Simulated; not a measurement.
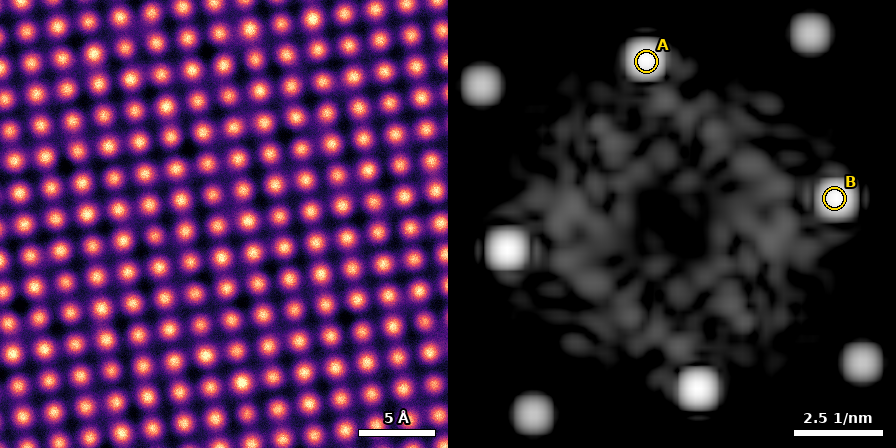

Dark-field STEM-like image of CuO (I4/mmm, No. 139) along [001]. Simulated incoherent Z contrast: every atom adds Z^1.7 spread by a probe of 1.10 Å full width; channelling and multiple scattering are left out. The probe carries 25 % of its weight in a tail 2.5 times as wide. Shot noise and the speckle of an amorphous layer were added. Model: the end point of a relaxation with DFT, PAW plane waves, r2scan; the starting structure was generated, so it need not be a known form of this composition.

The right panel is the modulus of the image's Fourier transform on a logarithmic scale.

a = 2.997 Å, b = 2.997 Å, c = 4.142 Å, α = 90.00°, β = 90.00°, γ = 90.00°

Q: Index the marked spots and give their plane spacings (the zone axis points at the viewer; indices equivalent by symmetry, or all signs reversed, are as good).

A: (-1 -1 0), d = 2.12 Å; B: (-1 1 0), d = 2.12 Å. A and B enclose 90°, and every spot obeys the zone law hu + kv + lw = 0 for [001].

The run behind this (4 atoms in its input) needed 55 s of wall time on 2 threads (processor not recorded). Launch command: `dft run input.yaml --threads 2 --pin off --max-ram 4096MiB --backend cpu --events-out ev --progress --plain --runs-dir out`. The program was a development build.
